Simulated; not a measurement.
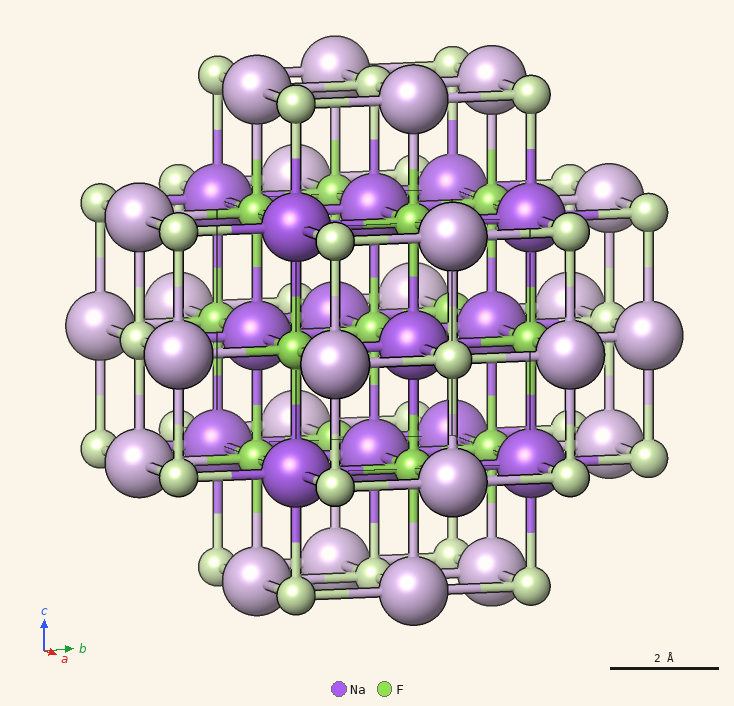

Drawn in the ball-and-stick manner and seen slightly off an axis. The wireframe shows the conventional unit cell. Atoms outside the box are added where they are bonded to one inside, in fainter colours.

NaF, rock salt (NaCl type), space group Fm-3m (No. 225), a = 4.594 Å, b = 4.594 Å, c = 4.594 Å, α = 90.00°, β = 90.00°, γ = 90.00°. Its origin is a structure type filled with these elements by a generator (whether the compound takes this form wasn't checked). Earlier steps of the study may have refined or changed the cell and positions. It was the input of a calculation with the program.

This one geometry was computed with an electronic-structure code (DFT, plane waves, PAW) at three levels of theory: HSE06, PBE and r2SCAN. It was relaxed beforehand with r2SCAN.

Q: Which level gives the highest pressure at this volume, and what does that say about its equilibrium volume?

A: Highest: PBE (3.6 GPa), which points to the largest equilibrium volume. Lowest, with the smallest volume: r2SCAN (0.0 GPa). Levels within 0.5 GPa of each other can't be told apart.

Q: How does the band gap change with the level of theory?

A: PBE: a gap of 6.46 eV, direct; r2SCAN: a gap of 7.28 eV, direct; HSE06: a gap of 8.64 eV, direct.

Q: Collect the results in a table.

A:
| level | cutoff (eV) | k-mesh of the run's cell | gap (eV) | pressure (GPa) |
| --- | --- | --- | --- | --- |
| HSE06 | 420 | 6×6×6 | 8.64 | 1.5 |
| PBE | 420 | 10×10×10 | 6.46 | 3.6 |
| r2SCAN | 500 | 10×10×10 | 7.28 | 0.0 |

Gaps are taken on the k-mesh, the band path or extra points of each run.

Wall time of the runs with 2 atoms in the input: PBE single point, 0.53 s; r2SCAN single point, 0.93 s; HSE06 single point, 8 s. They ran on 4 threads of Arm Neoverse V1. Launch command: `dft run input.yaml --threads 4 --pin off --max-ram 4608MiB --backend cpu --events-out ev --progress --plain --runs-dir out`. The times give a sense of scale, and aren't a controlled comparison. The hosts were shared, and the program was a development build.
